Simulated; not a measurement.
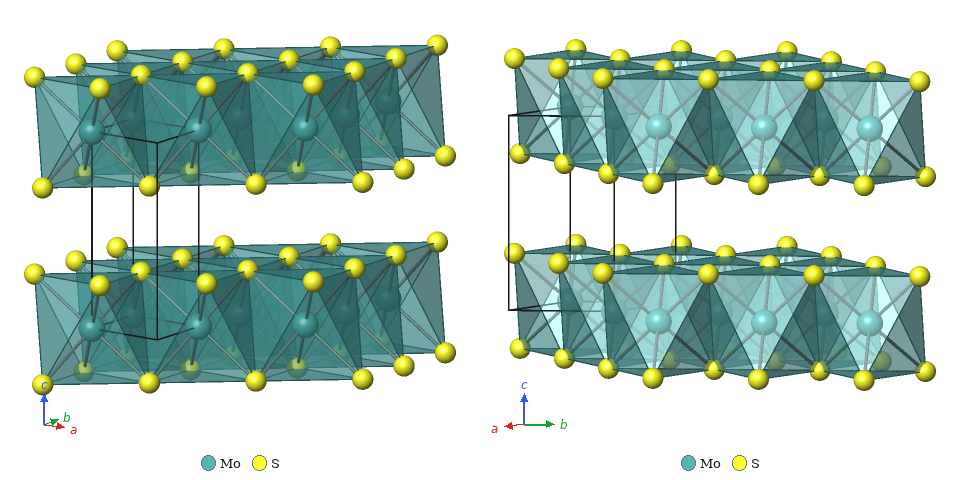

Polyhedra are drawn about Mo (bonds: Mo–S below 2.7 Å); other atoms are plain spheres. Two views of the same piece.

MoS₂ (space group P-3m1, No. 164). Coordinates: the input geometry of an electronic-structure calculation (not necessarily at equilibrium); the starting structure was generated, so it need not be a known form of this composition.

> What figure surrounds each Mo atom, and what does it share with the other drawn polyhedra?

Mo: MoS6 octahedron, sharing edges with six neighbours.

> How do these polyhedra hang together as a whole?

They form layers of edge-sharing octahedra parallel to (001).

The PBE single point behind this (3 atoms in its input) needed 0.64 s on 4 threads (processor not recorded). The program was a development build.
